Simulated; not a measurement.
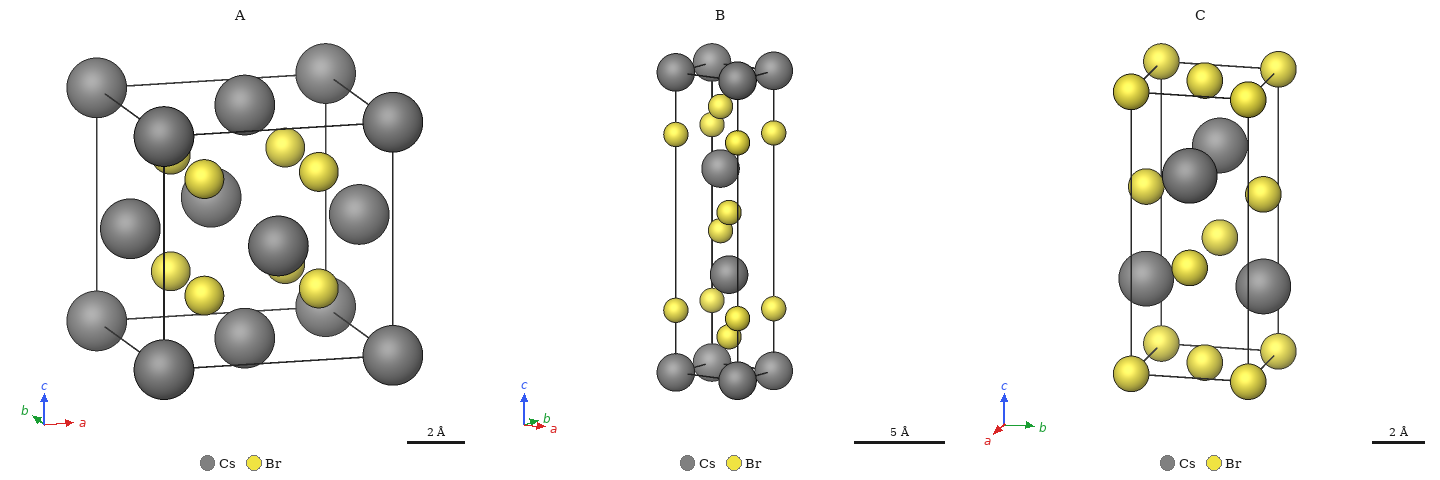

Three structures of CsBr2, each relaxed to rest (conventional cells in solid outline, small ones repeated, each panel with its own scale). Method: DFT PBE, scalar-relativistic, plane waves, PAW, without spin polarisation.

Give the type and space group of each panel.

Answer. A: fluorite (CaF₂ type), Fm-3m; B: 9 atoms a cell on a rhombohedral (trigonal R) lattice, R-3m; C: 6 atoms a cell on a primitive tetragonal lattice, P4/nmm.

Rank them by energy, lowest first.

Answer. C, then B (+105 meV/atom) and A (+119 meV/atom), energies at zero smearing.

Collect the results in a table.

Answer.
| panel | structure | E − E(lowest) (meV/atom) | volume (Å³/atom) | gap (eV) |
| --- | --- | --- | --- | --- |
| C | P4/nmm | 0 | 41.7 | metal |
| B | R-3m | 105 | 50.4 | metal |
| A | Fm-3m | 119 | 51.3 | metal |

Some of these may be structure types tried for this composition rather than known phases, and the most stable form need not be among them. Gaps are taken on the k-mesh, the band path or extra points of each run.

Cost: 3 timed runs behind this (PBE cell relaxation; inputs of 3 to 6 atoms) took 28 to 87 s of wall time each, on one thread of Arm Neoverse V2. Launch command: `dft run input.yaml --threads 1 --pin off --max-ram 2560MiB --backend cpu --events-out ev --progress --plain --runs-dir out`. The hosts were shared, so the times are rough. The program was a development build.
